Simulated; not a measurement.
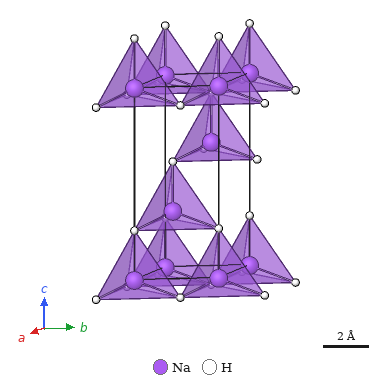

Shown here is a polyhedral view of the crystal, taken slightly off an axis. The parallelepiped is the conventional unit cell. Some atoms of the next cells are drawn as well.

NaH, space group R3m (No. 160), a = 3.850 Å, b = 3.850 Å, c = 8.780 Å, α = 90.00°, β = 90.00°, γ = 120.00°. The structure was taken from a structure type filled with these elements by a generator (whether the compound takes this form wasn't checked). The cell was then strained or its atoms displaced on purpose. It was run through an electronic-structure code as a DFT input.

This one geometry was computed with an electronic-structure code (DFT, plane waves, PAW) at three levels of theory: r2SCAN, PBE and HSE06. It was relaxed with r2SCAN and then strained.

### How does the band gap change with the level of theory?

PBE: a gap of 3.44 eV, indirect; r2SCAN: a gap of 3.87 eV, indirect; HSE06: a gap of 4.42 eV, indirect.

### Collect the results in a table.

| level | cutoff (eV) | k-mesh of the run's cell | gap (eV) | pressure (GPa) |
| --- | --- | --- | --- | --- |
| r2SCAN | 500 | 8×8×8 | 3.87 | -1.1 |
| PBE | 420 | 8×8×8 | 3.44 | -0.9 |
| HSE06 | 420 | 6×6×6 | 4.42 | -1.1 |

Gaps are taken on the k-mesh, the band path or extra points of each run.

Wall time of the runs with 2 atoms in the input: PBE single point, 1.7 s; r2SCAN single point, 3.7 s; HSE06 single point, 24 s. They ran on 4 threads (processor not recorded). Launch command: `dft run input.yaml --threads 4 --pin off --max-ram 3686MiB --backend cpu --events-out ev --progress --plain --runs-dir out`. This isn't a like-for-like benchmark. The program was a development build.
